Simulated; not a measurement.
```
CELL_PARAMETERS angstrom
3.09697 0.00000 0.00000
-1.54848 2.68205 0.00000
0.00000 0.00000 9.38143
ATOMIC_POSITIONS crystal
Al 0.33333 0.66667 0.36857
Al 0.33333 0.66667 0.63143
B 0.00000 0.00000 0.00000
B 0.66667 0.33333 0.50000
W 0.66667 0.33333 0.14730
W 0.66667 0.33333 0.85270
```

Space group P-6m2; a structure generated by program, which may or may not match a known phase.

Theory: DFT PBE, scalar-relativistic, plane waves, PAW.

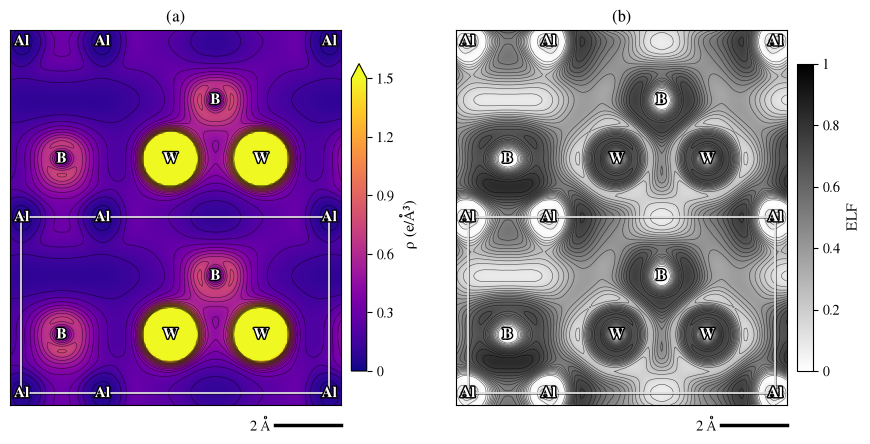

AlBW. (a) valence charge density (pseudo); (b) ELF on the (110) plane of the conventional cell.

Core electrons are frozen (PAW), and the valence fields are smoothed inside the atomic spheres.

Q: Interpret the plot.

A: Atoms in the plane: Al, B and W. Al–B (2.17 Å): ρ is about 0.42 e/Å³ halfway; the ELF peaks at about 0.80 between the atoms. B–W (2.26 Å): the density is about 0.59 e/Å³ at the midpoint; the ELF peaks at about 0.70 in the valence shell of B, 0.8 Å from its nucleus, and is about 0.35 at the midpoint. Al–Al (2.47 Å): ρ is about 0.31 e/Å³ halfway; the ELF is about 0.50 at the midpoint. W–W (2.76 Å): ρ is about 0.46 e/Å³ halfway; the ELF is about 0.45 at the midpoint. Between the atoms the lowest density in this plane is 0.09 e/Å³. The features right at W lie inside the PAW spheres, where the map follows smoothed inner orbitals and isn't to be read closely.

Timing: the PBE cell relaxation behind this (6 atoms in its input) took 76 s of wall time on one thread of AMD EPYC 7R43 (Zen 3), with a peak memory of 0.45 GiB. Launch command: `dft run input.yaml --threads 1 --pin off --max-ram 2560MiB --backend cpu --events-out ev --progress --plain --runs-dir out`. The host was shared, so the time is rough. The program was a development build.
